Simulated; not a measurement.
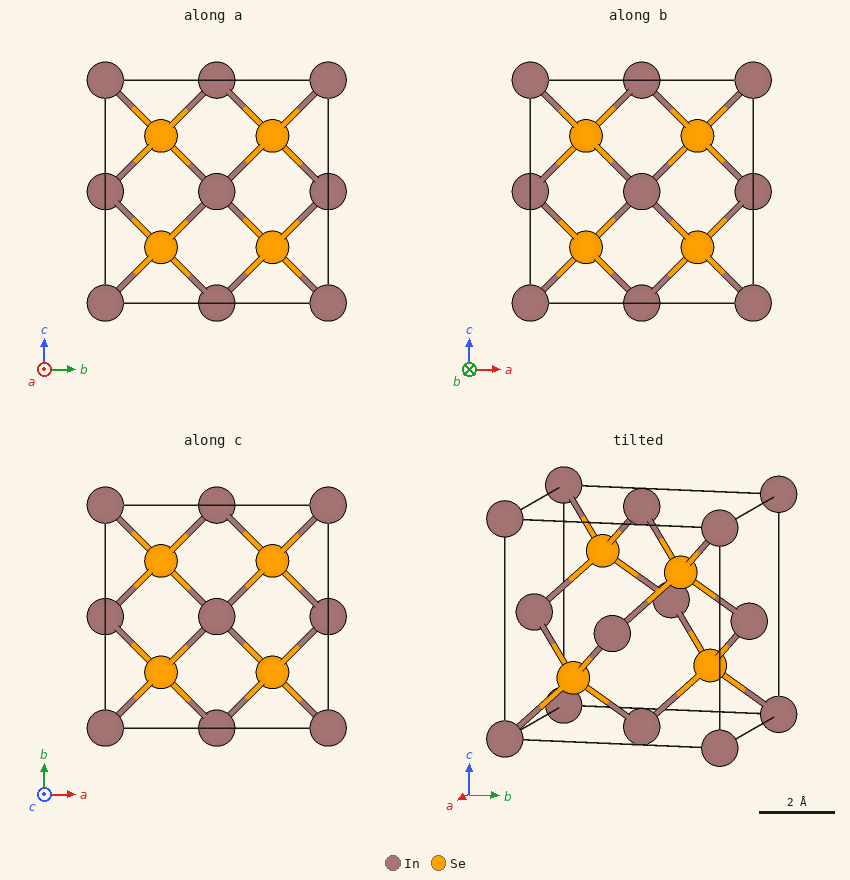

We look at a ball-and-stick model of the crystal along the a axis, along the b axis, along the c axis and slightly off an axis. The conventional unit cell is outlined; an atom on or near a face, edge or corner is repeated at each equivalent position.

Lattice parameters: a = 5.9954 Å, b = 5.9954 Å, c = 5.9954 Å, α = 90.000°, β = 90.000°, γ = 90.000°.

Question: Set out the cell and atoms as a CIF with its space group and independent sites.

Answer:
```cif
data_structure
_symmetry_space_group_name_H-M 'F -4 3 m'
_symmetry_Int_Tables_number 216
_cell_length_a 5.9954
_cell_length_b 5.9954
_cell_length_c 5.9954
_cell_angle_alpha 90.000
_cell_angle_beta 90.000
_cell_angle_gamma 90.000
_cell_volume 215.51
loop_
_atom_site_label
_atom_site_type_symbol
_atom_site_symmetry_multiplicity
_atom_site_Wyckoff_symbol
_atom_site_fract_x
_atom_site_fract_y
_atom_site_fract_z
_atom_site_occupancy
In1 In 4 a 0.0000 0.0000 0.0000 1
Se1 Se 4 d 0.2500 0.2500 0.7500 1
```

Where the cell comes from: a generated cell, made by putting these elements into a known structure type (the compound may or may not exist in this form). No relaxation was applied. The program was used for an electronic-structure calculation on it.

At this level of theory the cell isn't at rest (compressed, at 14 GPa), so its distances can differ from those at equilibrium, the more so the softer the solid.

The run behind this (2 atoms in its input) took 37 s of wall time on one thread (processor not recorded). The program was a development build.
